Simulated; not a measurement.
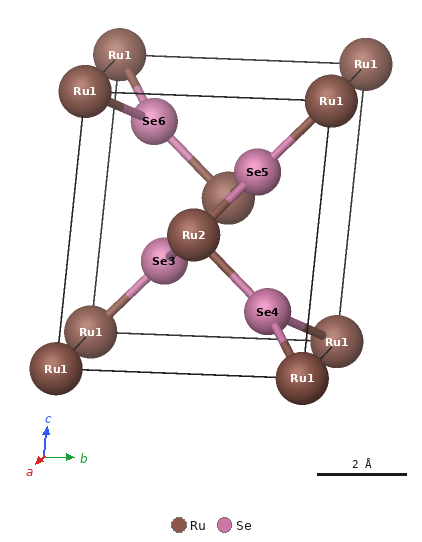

*The starting structure (ball-and-stick view of the cell of the calculation, set on other vectors, seen slightly off an axis; atoms are numbered from 1 in the order of the input).*

## Molecular dynamics, with input and output: RuSe$_{2}$

RuSe$_{2}$ (6 atoms in the cell), set up with DFT, PBEsol, plane waves, norm-conserving potentials, spin-orbit coupling.

The structure is a generated one, with these elements put on the sites of a known structure type; it need not be a known phase.

**Input**
```yaml
crystal:
  lattice:
    - [5.720211, 0.0, 0.0]
    - [0.0, 5.657899, 0.0]
    - [-0.480572, 0.0, 4.109492]
  atoms:
    - { symbol: Ru, position: [0.0, 0.0, 0.0] }
    - { symbol: Ru, position: [0.5, 0.5, 0.5] }
    - { symbol: Se, position: [0.3, 0.3, 0.044] }
    - { symbol: Se, position: [0.2, 0.8, 0.456] }
    - { symbol: Se, position: [0.7, 0.7, 0.956] }
    - { symbol: Se, position: [0.8, 0.2, 0.544] }
kpoints:
  mp_grid: { grid: [3, 3, 4] }
magnetization:
  spin_polarized: true
  spin_orbit: true
scf:
  occupations: { method: fermi_dirac, width: 0.1 }
  max_iter: 100
hamiltonian:
  pseudopotentials: { kind: nc }
  xc: pbesol
basis:
  ecutwfc: 420
md:
  timestep: 1.0
  n_steps: 8
  ensemble: nve
  temperature: 300.0
  initial_velocities: maxwell_boltzmann
  seed: 80387
```

Run on 2 threads of Intel Xeon (Sapphire Rapids), 176 GiB of memory available, shared host.

Launch command:
```bash
dft run input.yaml --threads 2 --pin off --max-ram 2560MiB --backend cpu --events-out ev --progress --plain --runs-dir out
```

**Log**
```
Error: 2 input errors — fix all and re-run
  1. inconsistent input (magnetization.spin_orbit, magnetization.noncollinear): true requires noncollinear: true — spin–orbit coupling acts on 2-spinor wavefunctions; set both flags
  2. inconsistent input (magnetization.spin_orbit, hamiltonian.pseudopotentials.kind): true requires a fully-relativistic hamiltonian.pseudopotentials.kind (nc_fr or paw_fr), or kind: all_electron without datasets and paw, which then solves Dirac's equation on LAPW. paw_fr resolves this project's PAW files (source: dft) by j as it reads them
```

**Outcome**

| quantity | value |
| --- | --- |
| outcome | refused by the program |
| space group of the start (tolerance 0.01 Å) | P2₁/c (14) |

**Diagnosis**

The input was spoiled on purpose: spin-orbit coupling on scalar files (`magnetization` and `hamiltonian.pseudopotentials`). The program refused the input: “2 input errors — fix all and re-run 1. inconsistent input (magnetization.spin_orbit, magnetization.noncollinear): true requires noncollinear: true — spin–orbit coupling acts on 2-spinor wavefunctions; set both flags 2 …”

Run time: the run behind this (6 atoms in its input) lasted 0.02 s of wall time on 2 threads of Intel Xeon Platinum 8488C (Sapphire Rapids). The machine was shared, so the time is rough. The program was a development build.
